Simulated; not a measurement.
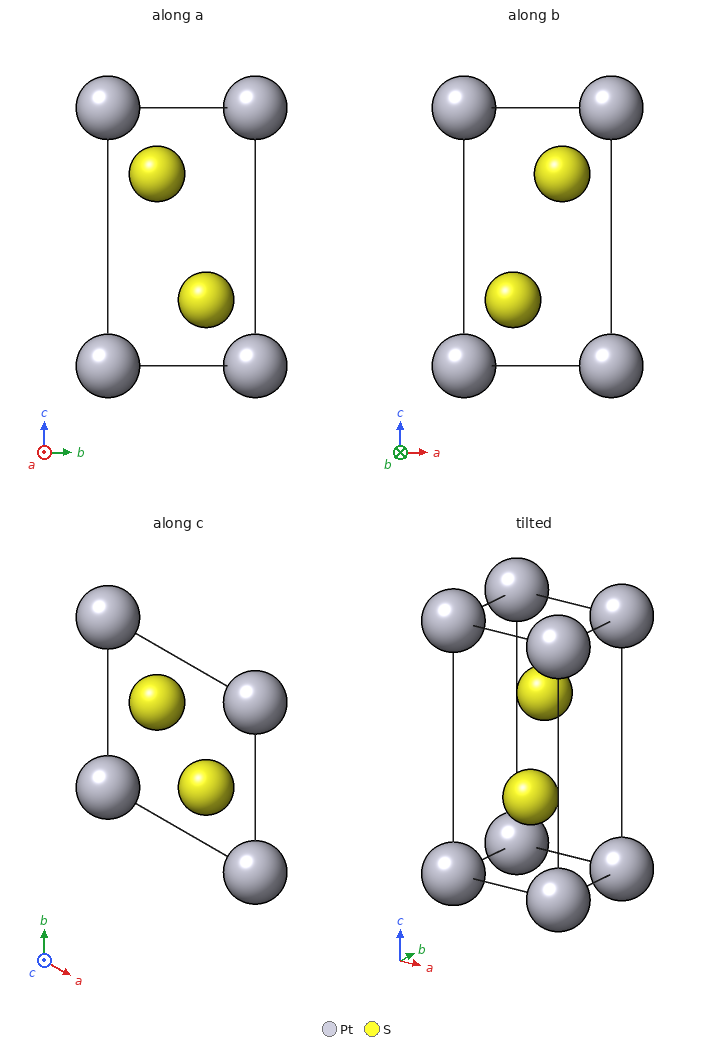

Structure drawing (spheres-only), viewed along the a axis, along the b axis, along the c axis and slightly off an axis. Lines trace the edges of the conventional unit cell.

Lattice parameters: a = 3.375 Å, b = 3.375 Å, c = 5.123 Å, α = 90.00°, β = 90.00°, γ = 120.00°. Put a along x and b in the xy plane.

From the views, write a POSCAR file, with free fractional coordinates to two decimals.

Answer.
```
Pt S
1.0
     3.375    0.000    0.000
    -1.688    2.923    0.000
     0.000    0.000    5.123
Pt S
1 2
Direct
  0.00 0.00 0.00
  0.3333 0.6667 0.26
  0.6667 0.3333 0.74
```

The cell started as a structure type filled with these elements by a generator (whether the compound takes this form wasn't checked). The cell was then strained or its atoms displaced on purpose. A calculation with the program used it as input.

At this level of theory the cell isn't at rest (compressed, at 16 GPa), so its distances can differ from those at equilibrium, the more so the softer the solid.

Time and hardware: the PBE single point behind this (3 atoms in its input) needed 0.97 s on 4 threads (processor not recorded). Launch command: `dft run input.yaml --threads 4 --pin off --max-ram 3686MiB --backend cpu --events-out ev --progress --plain --runs-dir out`. The program was a development build.
